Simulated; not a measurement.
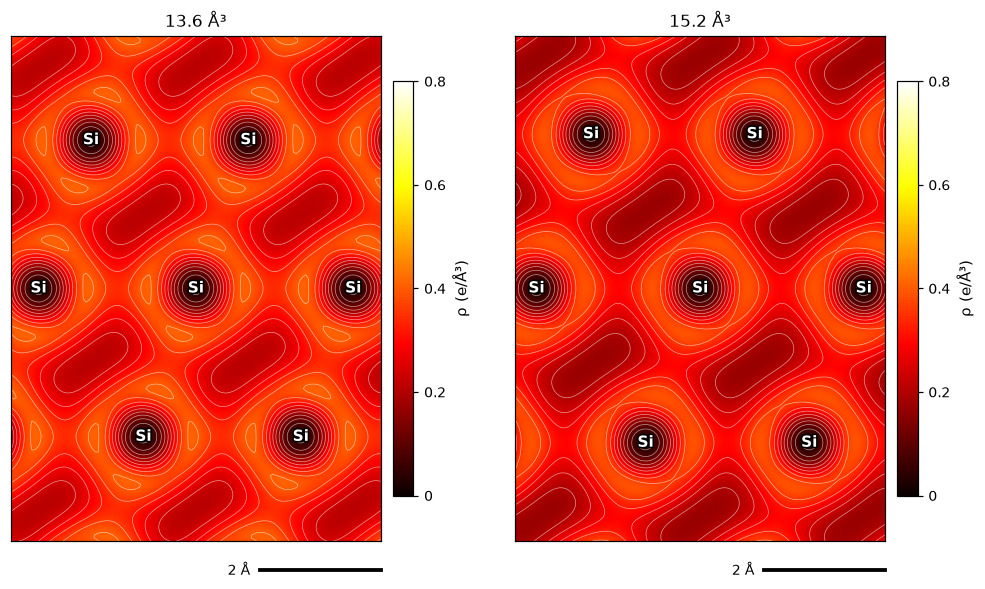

Si. The valence electron density of cells scaled evenly to different volumes (given per atom above each panel), on the (101̄) plane of each (indices in the axes of the cell below), at one length scale and on one colour scale.

A generated structure, not necessarily the stable one.

These are results of an electronic-structure code, DFT, r2SCAN, plane waves (500 eV) with PAW, scalar-relativistic, not measurements.

Core electrons are frozen (PAW), and the valence fields are smoothed inside the atomic spheres.

The largest cell:

```cif
data_structure
_symmetry_space_group_name_H-M 'P 1'
_symmetry_Int_Tables_number 1
_cell_length_a 2.7058
_cell_length_b 2.7058
_cell_length_c 2.7058
_cell_angle_alpha 109.471
_cell_angle_beta 109.471
_cell_angle_gamma 109.471
_cell_volume 15.25
loop_
_atom_site_label
_atom_site_type_symbol
_atom_site_fract_x
_atom_site_fract_y
_atom_site_fract_z
_atom_site_occupancy
Si1 Si 0.00000 0.00000 0.00000 1
```

| volume (Å³/atom) | Si–Si contact in the plane (Å) | ρ at its midpoint (e/Å³) | pressure (GPa) | 
| --- | --- | --- | --- |
| 13.56 | 2.602 | 0.344 | 4.4 | 
| 14.12 | 2.637 | ? | ? | 
| 15.25 | 2.706 | 0.296 | −5.9 | 

Estimate the missing row, and compare with the calculation.

Answer. Over the known rows ln ρ falls by 1.45 per Å of Si–Si distance (the line through the two), which gives 0.327 e/Å³ at 2.637 Å; the calculation gives 0.326 e/Å³. For the pressure, a straight line in volume between the neighbouring rows gives 1.0 GPa; the calculation gives 0.2, lower because pressure rises ever faster on compression.

Run times: 3 timed runs behind this (r2SCAN equation of state) needed 4.7 to 5.5 s of wall time each, on one thread of Intel Xeon Platinum 8259CL (Skylake/Cascade Lake). Launch command: `dft run input.yaml --threads 1 --pin off --max-ram 3584MiB --backend cpu --events-out ev --progress --plain --runs-dir out`. The hosts were shared with other jobs. The program was a development build.
